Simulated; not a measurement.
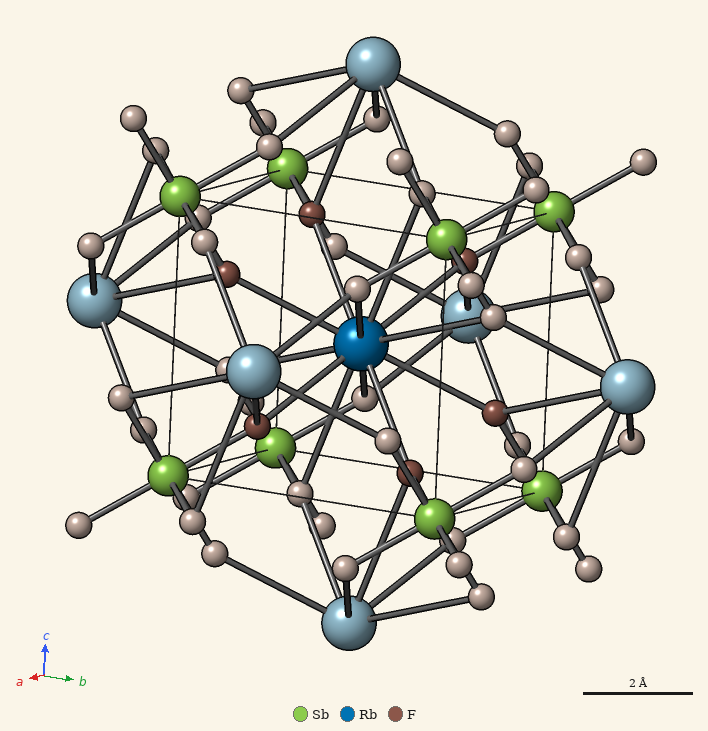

View slightly off an axis, drawn as a ball-and-stick model. The wireframe shows the simulation cell. Atoms of adjacent cells appear where they bond to atoms in the box, in fainter colours.

```yaml
crystal:
  lattice:
    - [3.83257, 2.21273, 2.61369]
    - [-3.83257, 2.21273, 2.61369]
    - [0.00000, -4.42547, 2.61369]
  atoms:
    - { symbol: Sb, position: [0.00000, 0.00000, 0.00000] }
    - { symbol: Rb, position: [0.50000, 0.50000, 0.50000] }
    - { symbol: F, position: [0.71600, 0.78900, 0.10300] }
    - { symbol: F, position: [0.10300, 0.71600, 0.78900] }
    - { symbol: F, position: [0.78900, 0.10300, 0.71600] }
    - { symbol: F, position: [0.28400, 0.21100, 0.89700] }
    - { symbol: F, position: [0.89700, 0.28400, 0.21100] }
    - { symbol: F, position: [0.21100, 0.89700, 0.28400] }
```

Setup: DFT, PAW plane waves, PBE; a kinetic-energy cutoff of 420 eV, a 5×5×5 mesh of k-points, Fermi-Dirac smearing of 0.1 eV, no spin polarisation.

> What are the atomic charges by Bader's partition?

Rb +0.94 e; Sb +3.29 e; F -0.70 e.

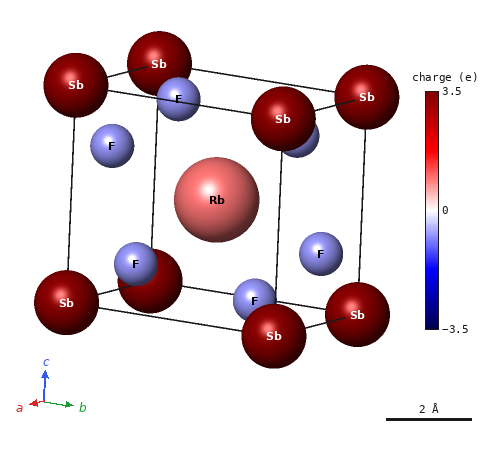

The atoms coloured by those charges.

Provenance: a generated cell, made by putting these elements into a known structure type (the compound may or may not exist in this form); not relaxed. It was run through an electronic-structure code as a DFT input.

At this level of theory the cell isn't at rest (compressed, at 6 GPa and force components up to 1.0 eV/Å), so its distances can differ from those at equilibrium, the more so the softer the solid.

Time and hardware: the run behind this (8 atoms in its input) needed 71 s on one thread (processor not recorded). The program was a development build.
